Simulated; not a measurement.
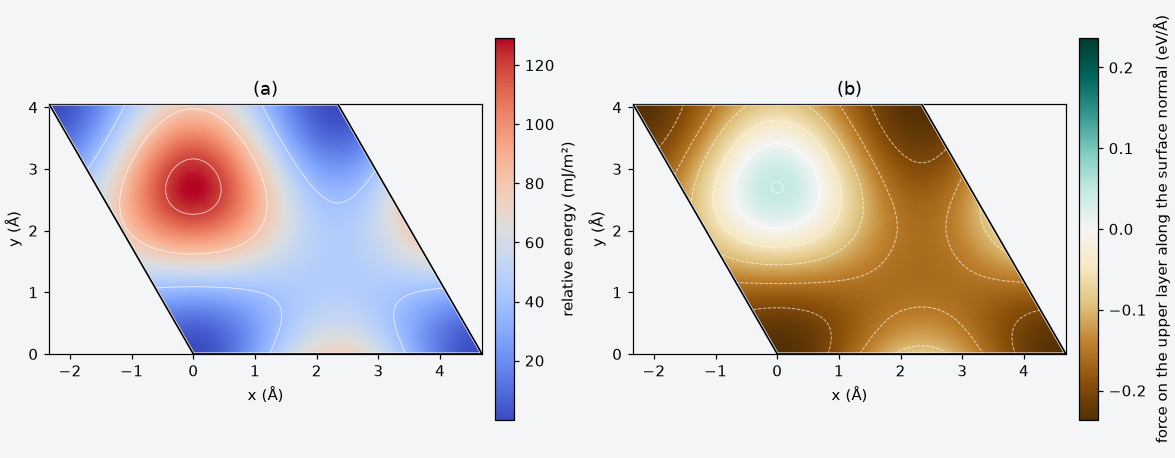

A bilayer of two CdTe sheets of the honeycomb type (4 atoms in the cell). The upper layer of a bilayer is slid over the lower one; relaxed at each slide: nothing; the origin of the map has Te4 above Cd1; the distance between the facing planes is held at 3.80 Å. Places are given modulo a cell vector. The map is drawn in real space over the plane of the slide. The grid has 9 × 9 points; 19 points were computed and 62 follow by symmetry. Energies are in mJ/m², from the lowest grid point. At a held distance the lowest stacking need not be the one that binds best once the distance relaxes. All numbers below come from an electronic-structure code, DFT PBE+D3(BJ), scalar-relativistic, plane waves, PAW. Settings: cutoff 420 eV, k-mesh 6×6×1, gaussian smearing 0.05 eV, no spin polarisation.

Panel (a) is the energy and panel (b) the computed force on the upper layer along the surface normal on the same grid.

Drawn: a smooth colour map with a few white contour lines, the outline of one cell of the plane. Between grid points the surface is interpolated.

**How does the force on the upper layer along the surface normal vary over the map, and what is it at the lowest grid point?**

It runs from −0.24 eV/Å at (0/9, 0/9) of the cell vectors to 0.05 eV/Å at (3/9, 6/9) of the cell vectors. At the lowest grid point, (0/9, 0/9) of the cell vectors, it is −0.24 eV/Å.

PAW datasets: the set soft_1.

Run time: a run of the calculation behind this (4 atoms in its input) took 5.9 min of wall time on one thread of Intel Xeon Platinum 8488C (Sapphire Rapids). The command was `dft run input.yaml --threads 1 --pin off --max-ram 3072MiB --backend cpu --events-out ev --progress --plain --runs-dir out`. The host was shared, so the time is rough. The program was a development build.
